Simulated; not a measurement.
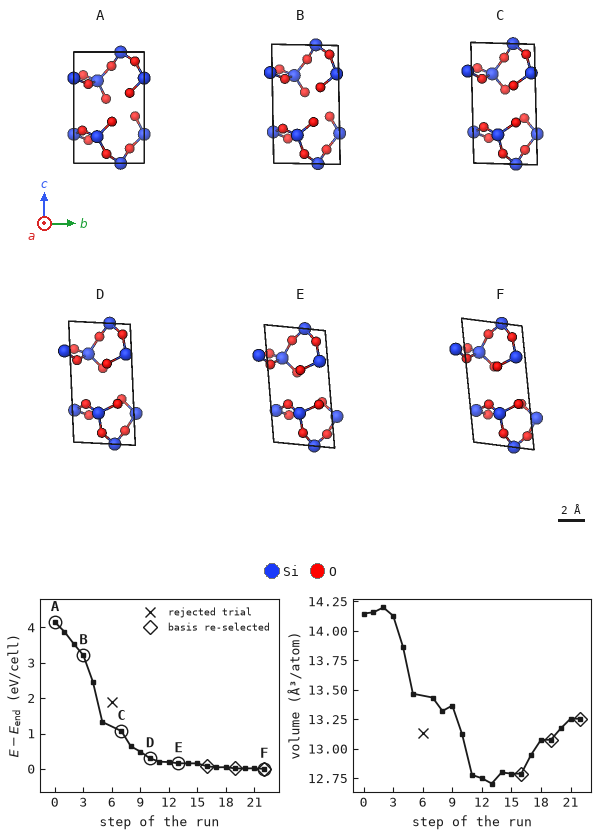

Frames of a relaxation of solid Si₅O₁₂ (a generated structure, set up in P1) (coarse preliminary run), marked on the history of the run. A ball-and-stick model of the cell of the calculation, seen along the a axis.

Case: 1 of 6 Si atoms taken out at random.

Method: DFT PBE, scalar-relativistic, plane waves, PAW.

The input:
```yaml
crystal:
  lattice:
    - [-2.510131513, 4.3476753142, 0.0]
    - [0.0, 0.0, 5.509585875]
    - [7.530394539, 4.3476753143, 0.0]
  atoms:
    - { symbol: Si, position: [0.2651054614, 0.0009897031, 0.2594188697] }
    - { symbol: Si, position: [0.7572058437, 0.0002035957, 0.7649430558] }
    - { symbol: Si, position: [0.4795425115, 0.6665827904, 0.9983327433] }
    - { symbol: Si, position: [0.7621764177, 0.3315891128, 0.2379002667] }
    - { symbol: Si, position: [0.2593498841, 0.3355445988, 0.7408390394] }
    - { symbol: O, position: [0.2898641145, 0.7945029808, 0.1314189022] }
    - { symbol: O, position: [0.7855087138, 0.7946780993, 0.6318710727] }
    - { symbol: O, position: [0.5539287823, 0.121272244, 0.292742472] }
    - { symbol: O, position: [0.0583200036, 0.1336515557, 0.7919343902] }
    - { symbol: O, position: [0.6663991806, 0.4643454587, 0.0822522826] }
    - { symbol: O, position: [0.1590165052, 0.4588332907, 0.5780516854] }
    - { symbol: O, position: [0.0423982378, 0.2085795518, 0.2066853457] }
    - { symbol: O, position: [0.54939655, 0.2057749661, 0.7106159045] }
    - { symbol: O, position: [0.7824280156, 0.5416614474, 0.3729186015] }
    - { symbol: O, position: [0.2952154708, 0.5355435982, 0.8739486557] }
    - { symbol: O, position: [0.1654720433, 0.871662858, 0.4215604001] }
    - { symbol: O, position: [0.6711655514, 0.8680356433, 0.9161751421] }
  symmetry: { detect: false }
basis:
  ecutwfc: 420
kpoints:
  mp_grid: { grid: [3, 3, 2], shift: [0.0, 0.0, 0.5] }
hamiltonian:
  xc: pbe
scf:
  occupations: { method: gaussian, width: 0.1 }
  lower_state_search: "off"
output:
  forces: true
  stress: true
  eigenvalues: true
relax:
  adjacent_minimum: "off"
  f_tol: 0.04
  max_steps: 50
  cell: { stress_tol: 0.3 }
```

Run as
```bash
dft run input.yaml --threads 4 --pin off --max-ram 9216MiB --backend cpu --events-out ev --progress --plain --runs-dir out
```

### What happens along the run?

The largest moves relative to the cell, 1.38 Å, are those of O7 and O14. O14 goes roughly along [1 3 0]. Largest moves by element: O 1.38 Å, Si 0.70 Å. The drawn cell changes as follows: a 5.020 → 4.993 Å (−0.5 %), b 5.510 → 4.756 Å (−13.7 %), c 8.695 → 9.735 Å (+12.0 %), α 90.0° → 102.9°; the volume changes by −6.3 %. Some distances before and after: O14–O16 2.680 → 1.513 Å, Si2–O9 1.697 → 1.576 Å, Si2–O7 1.625 → 1.720 Å, Si1–O12 1.664 → 1.577 Å. New near contacts form, among them: O14–O16 (2.68 → 1.51 Å), O7–O11 (2.68 → 1.51 Å). Bond angles that change, for instance: Si2–O9–Si5 147.4° → 164.5°, Si1–O12–Si4 147.5° → 164.5°, O8–Si1–O16 107.1° → 117.1°. The space group (tolerance 0.01 Å) goes from P1 (No. 1) to P2 (No. 3). The energy falls by 4.151 eV per cell of the calculation in 18 accepted moves (22 points after the start). The largest force component goes from 2.9 to 0.013 eV/Å. Pressure: 2.56 GPa at the start and 0.04 GPa at the end. The line search rejected the trial step at point 6 of the run, counted from 0. The SCF was repeated 3 times at an unchanged geometry on a basis and grid sized afresh for the cell, which shifted the energy by 82.4 meV per cell of the calculation at most. Energy changes below include the shifts from bases selected anew. From step 0 to 3: O14 moves most (0.42 Å), volume −0.1 %, energy −0.938 eV per cell of the calculation. From step 3 to 7: O7 moves most (0.39 Å), volume −4.9 %, energy −2.143 eV per cell of the calculation. From step 7 to 10: O atoms move most (0.33 Å), volume −2.3 %, energy −0.773 eV per cell of the calculation. From step 10 to 13: O atoms move most (0.32 Å), volume −3.2 %, energy −0.140 eV per cell of the calculation. From step 13 to 22: O atoms move most (0.23 Å), volume +4.3 %, energy −0.157 eV per cell of the calculation.

The PBE cell relaxation behind this (17 atoms in its input) took 55 s of wall time on 4 threads of Intel Xeon 6975P-C (Granite Rapids), with a peak memory of 0.68 GiB. The host was shared with other jobs. The program was a development build.
